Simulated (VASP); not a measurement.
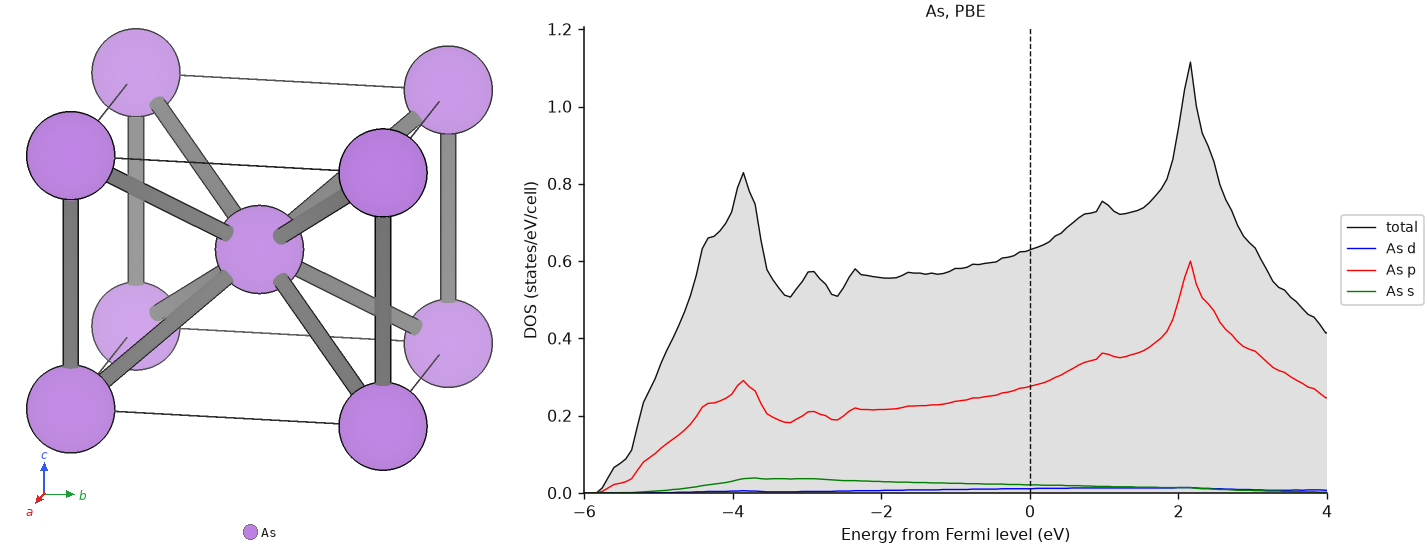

Density of states, beside the structure. Energies are counted from the Fermi level. The partial curves are projected inside the PAW spheres; the rest of the total lies in parts that aren't drawn and between the spheres.

Structure: As, space group I4/mmm, 1 atom in the primitive cell; a = 3.773 Å, c = 3.106 Å (tetragonal axes).

Method: PBE, VASP PAW PBE potentials, release 64 (As), no spin polarisation, no spin-orbit coupling, 14×14×14 k mesh in the self-consistent step, 520 eV cutoff, Fermi-Dirac smearing of 0.1 eV (VASP 6.6.1).

### What is the density of states at the Fermi level?

It is a metal. The density of states at the Fermi level is about 0.63 per eV and cell (mean within 0.25 eV).

### Which states dominate at the Fermi level?

By projected weight, the states within 0.3 eV of the Fermi level are As p (89 %).

### Where is the tallest peak in the window, and which states make it?

The tallest peak in the window is at 2.2 eV; by projected weight it is As p almost alone (inside the spheres).

The density of states was taken on a 21×21×21 mesh with the tetrahedron method. Spin-orbit coupling is left out, which matters for As. The cell was built by a generator and needn't be a form met in nature. The cell was built from a pattern and not relaxed, so its bond lengths can be off.

The VASP run behind this took 44 s of wall time on one MPI rank of Intel Xeon Platinum 8559C (Emerald Rapids). Command: `mpirun -np 1 vasp_std > vasp.out`. The host was shared with other jobs, which can slow a run.
